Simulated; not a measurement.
## Mo: a changed input and its effect

System: Mo (2 atoms in the cell).
Method of the first run: DFT PBE, scalar-relativistic, plane waves, PAW, no spin polarisation.

The structure was built on a prototype by a generator; it need not be a known phase. Text and figures count atoms from 1; the logs count them from 0 in places.

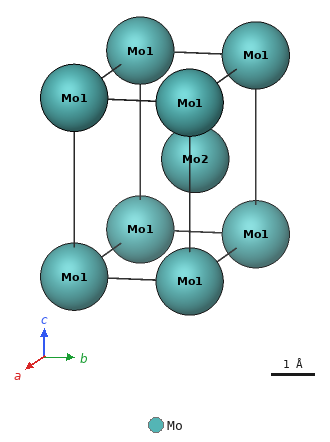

**Figure 1.** The structure as given in the input (spheres-only view of the cell of the calculation, seen at an oblique angle; atoms are numbered from 1 in the order of the input).

Input, the first run:
```yaml
crystal:
  lattice:
    - [2.7561238533, -2.838e-07, 0.0]
    - [-1.3780616809, 2.3868734149, 0.0]
    - [0.0, 0.0, 4.8998181189]
  atoms:
    - { symbol: Mo, position: [0.0, 0.0, 0.0] }
    - { symbol: Mo, position: [0.3333333333, 0.6666666667, 0.5] }
basis:
  ecutwfc: 420
kpoints:
  mp_grid: { grid: [30, 30, 20] }
hamiltonian:
  xc: pbe
scf:
  occupations: { method: gaussian, width: 0.1 }
output:
  forces: true
  stress: true
  eigenvalues: true
```

Launched with:
```bash
dft run input.yaml --threads 1 --pin off --max-ram 2560MiB --backend cpu --events-out ev --progress --plain --runs-dir out
```

Hardware: 1 thread of Intel Xeon @ 2.50GHz (Skylake/Cascade Lake), 189 GiB of memory available, shared host.

Output, shortened to warnings, some set-up lines, iterations and results (the first run):
```
Basis set: ecut = 420 eV, 647 PW (Γ), exchange–correlation on 40×40×72 points (8 copies of the dense FFT grid, shifted against one another)
Symmetry: 24 space group operations
k-points: 1001 of 18000
Initial density: superposition of atomic densities (neutral atoms: chi_scale 0, normalization atom), corrected by the library's trained network
[...]
SCF iter   1: F=—  HF=-9911.175948 eV  |F-HF|=—  |Δ(HF+E_count)|=         —  Δρ=5.37e-3  dr2=8.41e-3  ethr=1.77e-3  ⟨swp⟩=5.2  Hψ=80666  notcnv=0
SCF iter   2: F=—  HF=-9911.174553 eV  |F-HF|=—  |Δ(HF+E_count)|=   1.39e-3  Δρ=3.29e-3  dr2=3.16e-3  ethr=3.00e-5  ⟨swp⟩=1.3  Hψ=26733  notcnv=0
SCF iter   3: F=—  HF=-9911.174000 eV  |F-HF|=—  |Δ(HF+E_count)|=   5.53e-4  Δρ=5.17e-4  dr2=6.16e-5  ethr=1.13e-5  ⟨swp⟩=2.0  Hψ=23983  notcnv=0
SCF iter   4: F=—  HF=-9911.173984 eV  |F-HF|=—  |Δ(HF+E_count)|=   1.58e-5  Δρ=1.59e-4  dr2=5.21e-6  ethr=2.20e-7  ⟨swp⟩=2.0  Hψ=30038  notcnv=0
SCF iter   5: F=—  HF=-9911.173983 eV  |F-HF|=—  |Δ(HF+E_count)|=   1.82e-6  Δρ=3.38e-5  dr2=1.95e-7  ethr=1.86e-8  ⟨swp⟩=2.0  Hψ=30012  notcnv=0
SCF iter   6: F=-9911.173983 eV  HF=-9911.173983 eV  |F-HF|=1.26e-10  |Δ(HF+E_count)|=   4.16e-8  Δρ=4.09e-6  dr2=3.21e-9  ethr=3.57e-10  ⟨swp⟩=4.3  Hψ=57833  notcnv=0
SCF 1 converged in 6 iterations: F = -9911.173983 eV  dr2 = 3.21e-9
SCF converged after 6 iterations
Free energy (F): -9911.173983 eV
Harris-Foulkes:  -9911.173983 eV  (|F-HF|=1.26e-10)
Internal energy: -9911.161172 eV  (E = F + TS)
E sigma→0 (E₀):  -9911.167578 eV
Entropy (-TS):   -0.012810 eV (-6.405 meV/atom)
Fermi energy:    20.074074 eV
--- Per-component energies (eV) ---
  E_band       = -126.426554
  E_kinetic    = 881.516132
  E_local      = -1623.804242  (includes V_loc(G=0)·N_el)
  E_nonlocal   = 286.351595
  E_hartree    = 537.495279
  E_xc         = -366.460377
  E_vxc        = -457.329352  (∫ρ·V_xc dr)
  E_paw        = -6402.700082  (= ΣΔE_a)
  E_vpaw       = -288.151485  (= ΣTr[D̂ρ^β])
  E_aug_tail   = 0.000085  (compensation charges beyond the density's cutoff)
  E_ewald      = -3223.559562
  E_smearing   = -0.012810  (= −TS)
  E_closure    = 0.000000  (closes the sum)
  Σ components = -9911.173983   (vs F -9911.173983, Δ=0.00e0)
--- Forces (eV/Å), atoms counted from 1 ---
  atom   1  Mo     0.00000000    -0.00000000     0.00000000
  atom   2  Mo    -0.00000000     0.00000000     0.00000000
  max |Σ_I F_I| component: 4.63e-18 eV/Å
--- Stress (GPa, compression-positive) ---
       -0.039634      -0.000000       0.000000
        0.000000      -0.039634       0.000000
        0.000000       0.000000      -0.101076
  P = ⅓ Tr σ = -0.0601 GPa (-0.601 kbar)
```

The input of the second run differs as follows (lines with − go, lines with + come):
```diff
-    - [2.7561238533, -2.838e-07, 0.0]
-    - [-1.3780616809, 2.3868734149, 0.0]
-    - [0.0, 0.0, 4.8998181189]
+    - [2.803507, 0.0, 0.0]
+    - [-1.401753, 2.427908, 0.0]
+    - [0.0, 0.0, 4.578107]
-    - { symbol: Mo, position: [0.3333333333, 0.6666666667, 0.5] }
+    - { symbol: Mo, position: [0.33333333, 0.66666667, 0.5] }
-  mp_grid: { grid: [30, 30, 20] }
+  mp_grid: { grid: [6, 6, 4] }
```

Predict how the results change.

With the same functional and potentials, the second run lies 53.3 meV per atom higher (other lines of the input change too). The pressure goes from −0.06 to 6.28 GPa. The volume per atom goes from 16.12 to 15.58 Å³. The number of SCF iterations is the same. The irreducible k-points go from 1001 to 21. The plane waves at Γ go from 647 to 603. On the same kind of shared host the second run took about 0.05 times as long.

Output, shortened to warnings, some set-up lines, iterations and results (the second run):
```
Basis set: ecut = 420 eV, 603 PW (Γ), exchange–correlation on 40×40×64 points (8 copies of the dense FFT grid, shifted against one another)
Symmetry: 24 space group operations
k-points: 21 of 144
Initial density: superposition of atomic densities (neutral atoms: chi_scale 0, normalization atom), corrected by the library's trained network
[...]
SCF iter   1: F=—  HF=-9911.073808 eV  |F-HF|=—  |Δ(HF+E_count)|=         —  Δρ=1.12e-2  dr2=2.46e-2  ethr=1.77e-3  ⟨swp⟩=5.2  Hψ=1672  notcnv=0
SCF iter   2: F=—  HF=-9911.069387 eV  |F-HF|=—  |Δ(HF+E_count)|=   4.42e-3  Δρ=6.54e-3  dr2=8.90e-3  ethr=8.77e-5  ⟨swp⟩=1.0  Hψ=546  notcnv=0
SCF iter   3: F=—  HF=-9911.067412 eV  |F-HF|=—  |Δ(HF+E_count)|=   1.97e-3  Δρ=4.48e-4  dr2=2.54e-5  ethr=3.18e-5  ⟨swp⟩=2.0  Hψ=500  notcnv=0
SCF iter   4: F=—  HF=-9911.067424 eV  |F-HF|=—  |Δ(HF+E_count)|=   1.17e-5  Δρ=1.65e-4  dr2=7.12e-6  ethr=9.07e-8  ⟨swp⟩=2.0  Hψ=645  notcnv=0
SCF iter   5: F=-9911.067421 eV  HF=-9911.067421 eV  |F-HF|=2.09e-9  |Δ(HF+E_count)|=   3.00e-6  Δρ=1.94e-5  dr2=3.19e-8  ethr=2.54e-8  ⟨swp⟩=2.0  Hψ=619  notcnv=0
SCF iter   6: F=-9911.067421 eV  HF=-9911.067421 eV  |F-HF|=1.44e-9  |Δ(HF+E_count)|=   1.29e-8  Δρ=5.27e-6  dr2=4.88e-9  ethr=1.14e-10  ⟨swp⟩=2.1  Hψ=1269  notcnv=0
SCF 1 converged in 6 iterations: F = -9911.067421 eV  dr2 = 4.88e-9
SCF converged after 6 iterations
Free energy (F): -9911.067421 eV
Harris-Foulkes:  -9911.067421 eV  (|F-HF|=1.44e-9)
Internal energy: -9911.045734 eV  (E = F + TS)
E sigma→0 (E₀):  -9911.056577 eV
Entropy (-TS):   -0.021687 eV (-10.844 meV/atom)
Fermi energy:    20.782570 eV
--- Per-component energies (eV) ---
  E_band       = -103.013514
  E_kinetic    = 884.672420
  E_local      = -1570.048655  (includes V_loc(G=0)·N_el)
  E_nonlocal   = 287.189569
  E_hartree    = 521.226367
  E_xc         = -367.338775
  E_vxc        = -458.529819  (∫ρ·V_xc dr)
  E_paw        = -6403.121090  (= ΣΔE_a)
  E_vpaw       = -288.752365  (= ΣTr[D̂ρ^β])
  E_aug_tail   = 0.000079  (compensation charges beyond the density's cutoff)
  E_ewald      = -3263.625648
  E_smearing   = -0.021687  (= −TS)
  E_closure    = 0.000000  (closes the sum)
  Σ components = -9911.067421   (vs F -9911.067421, Δ=0.00e0)
--- Forces (eV/Å), atoms counted from 1 ---
  atom   1  Mo    -0.00000000    -0.00000000     0.00000000
  atom   2  Mo     0.00000000     0.00000000     0.00000000
  max |Σ_I F_I| component: 4.63e-18 eV/Å
--- Stress (GPa, compression-positive) ---
        7.052123       0.000000       0.000000
        0.000000       7.052123       0.000000
        0.000000       0.000000       4.734704
  P = ⅓ Tr σ = 6.2796 GPa (62.796 kbar)
```

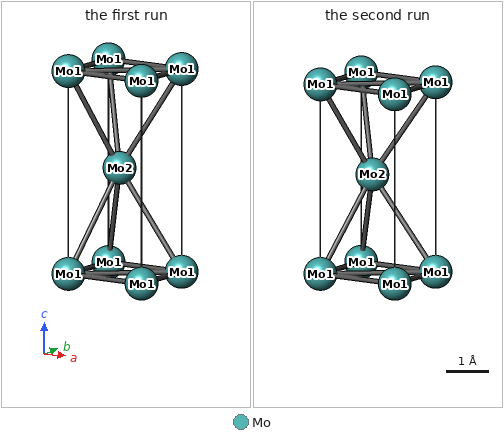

**Figure 2.** The two input geometries at one scale (ball-and-stick view of the cell of the calculation, seen slightly off an axis). No atom moves by more than 0.005 Å relative to the cell. The drawn cell changes as follows: a = b 2.756 → 2.804 Å (+1.7 %), c 4.900 → 4.578 Å (−6.6 %); the volume changes by −3.3 %. Among the contacts that change: Mo1–Mo2 2.921 → 2.804 Å, Mo1–Mo1 2.756 → 2.804 Å.

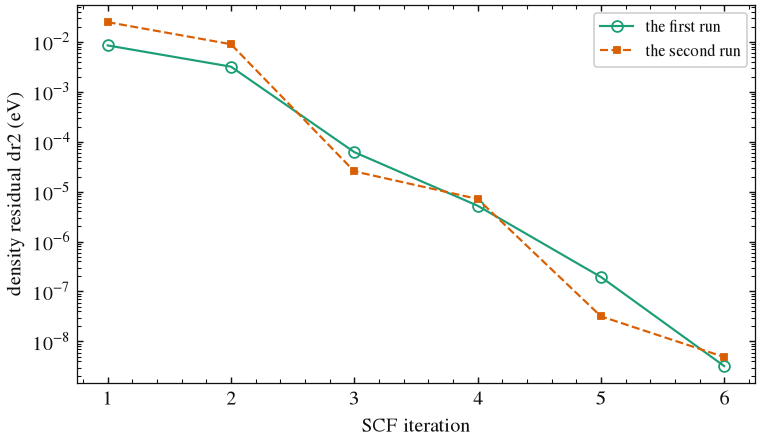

**Figure 3.** Convergence of the two runs: density residual dr2 against the SCF iteration. The first run takes 6 iterations in all, and the second run takes 6.

The two runs side by side:

| quantity | the first run | the second run |
| --- | --- | --- |
| outcome | converged | converged |
| free energy per atom (eV) | −4955.5870 | −4955.5337 |
| energy per atom, smearing taken to zero (eV) | −4955.5838 | −4955.5283 |
| gap on the mesh (eV) | 0.00 | 0.00 |
| pressure (GPa) | −0.06 | 6.28 |
| volume per atom (Å³) | 16.12 | 15.58 |
| largest force (eV/Å) | 0.000 | 0.000 |
| SCF iterations | 6 | 6 |
| irreducible k-points | 1001 | 21 |
| plane waves at Γ | 647 | 603 |
| wall time (shared host) | 79 s | 3.9 s |

For the second run: The cell is under a pressure of 6.3 GPa at this level, so it is not at its volume of zero pressure.
